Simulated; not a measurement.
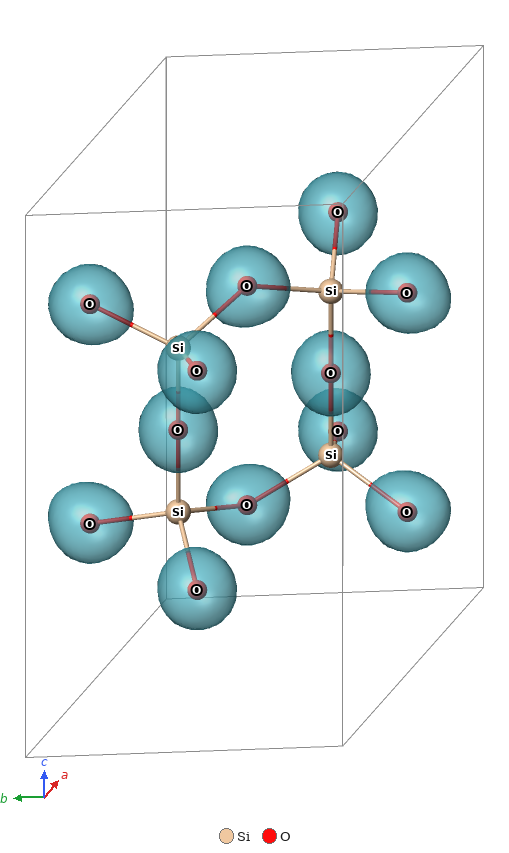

Figure. SiO₂. Isosurface of the valence pseudo-density at 1.5 e/Å³ (cyan), seen at an oblique angle. Sticks mark near contacts.

Method: DFT PBE, scalar-relativistic, plane waves, PAW.

In a PAW calculation such maps are meaningful between the atoms, not at the nuclei.

Input

```
crystal:
  lattice:
    - [5.24, 0.0, 0.0]
    - [-2.62, 4.53797312, 0.0]
    - [0.0, 0.0, 18.0]
  atoms:
    - { symbol: Si, position: [0.3528051578, 0.6714761944, 0.5891569385] }
    - { symbol: Si, position: [0.3140237608, 0.6636103694, 0.4101256684] }
    - { symbol: O, position: [0.329089623, 0.659758292, 0.4998782829] }
    - { symbol: Si, position: [0.6548748933, 0.3188569909, 0.5913461744] }
    - { symbol: Si, position: [0.6844943466, 0.3521696366, 0.4112500923] }
    - { symbol: O, position: [0.6598008196, 0.3273244805, 0.4957042297] }
    - { symbol: O, position: [0.5033078792, -0.0121317117, 0.6144859841] }
    - { symbol: O, position: [0.5062249833, 0.0163745831, 0.3828797652] }
    - { symbol: O, position: [-0.0136968698, 0.4921441447, 0.6195145716] }
    - { symbol: O, position: [-0.0057671874, 0.4915288574, 0.3815832458] }
    - { symbol: O, position: [0.5179958431, 0.5217730552, 0.6143218819] }
    - { symbol: O, position: [0.4895947378, 0.4911439967, 0.3755025445] }
  periodic: [true, true, false]
scf:
  occupations: { method: gaussian, width: 0.02 }
output:
  forces: true
  stress: false
  eigenvalues: true
  write_density: true
  write_potential: true
  elf: true
  volumetric_format: npy
kpoints:
  mp_grid: { grid: [4, 4, 1] }
hamiltonian:
  xc: pbe
relax:
  f_tol: 0.01
  max_steps: 80
```

Launched as:

```sh
dft run input.yaml --threads 4 --pin off --max-ram 20480MiB --backend cpu --events-out ev --progress --plain --runs-dir out
```

The fields are those of the relaxed geometry.

How is the density connected at this value?

At this value the density breaks into separate islands; it holds about 50 % of the electrons treated as valence. It bridges none of the near contacts. It is pinched off along the shortest Si–O (1.62 Å) contacts. On the grid the lowest density along these lines, outside the cores, is 1 e/Å³ (Si–O, 1.62 Å).

Metal or insulator at this level of theory?

It is gapped, with a Kohn–Sham gap of 5.7 eV at the computed k-points, an upper bound to the gap of this method.

Cost: the PBE relaxation behind this (12 atoms in its input) needed 81 s of wall time on 4 threads of AMD EPYC 7R43 (Zen 3), with a peak memory of 1.2 GiB. The host was shared, and the program was a development build.
